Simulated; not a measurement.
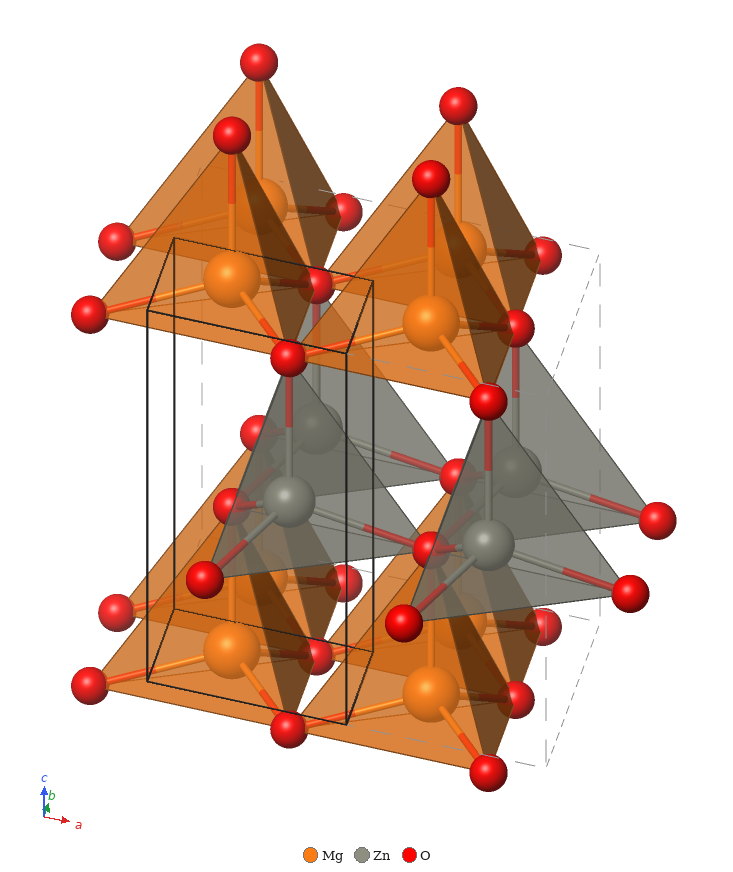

Polyhedral drawing of the structure, looking from a general direction. The conventional unit cell (solid box) is repeated to 2×2×1 cells. Some neighbours outside the box are added.

MgZnO₂, space group P3m1 (No. 156), a = 3.26 Å, b = 3.26 Å, c = 5.13 Å, α = 90.00°, β = 90.00°, γ = 120.00°.

Theory: DFT, PBE, plane waves, PAW. Numerical settings: 420 eV cutoff, k-point mesh 6×6×4, no spin polarisation.

### Does it come out as a metal, or with a gap?

A semiconductor at this level, with a gap of 1.82 eV, direct.

### What is the pressure at this volume?

The computed pressure is 4.9 GPa (compressed: it would expand).

The structure was taken from a structure type filled with these elements by a generator (whether the compound takes this form wasn't checked). Earlier steps of the study may have refined or changed the cell and positions. The program was used for an electronic-structure calculation on it.

At this level of theory the cell isn't at rest (compressed, at 5 GPa), so its distances can differ from those at equilibrium, the more so the softer the solid.

Timing: the PBE single point behind this (4 atoms in its input) took 1.3 s on 4 threads (processor not recorded). Command: `dft run input.yaml --threads 4 --pin off --max-ram 3686MiB --backend cpu --events-out ev --progress --plain --runs-dir out`. The program was a development build.
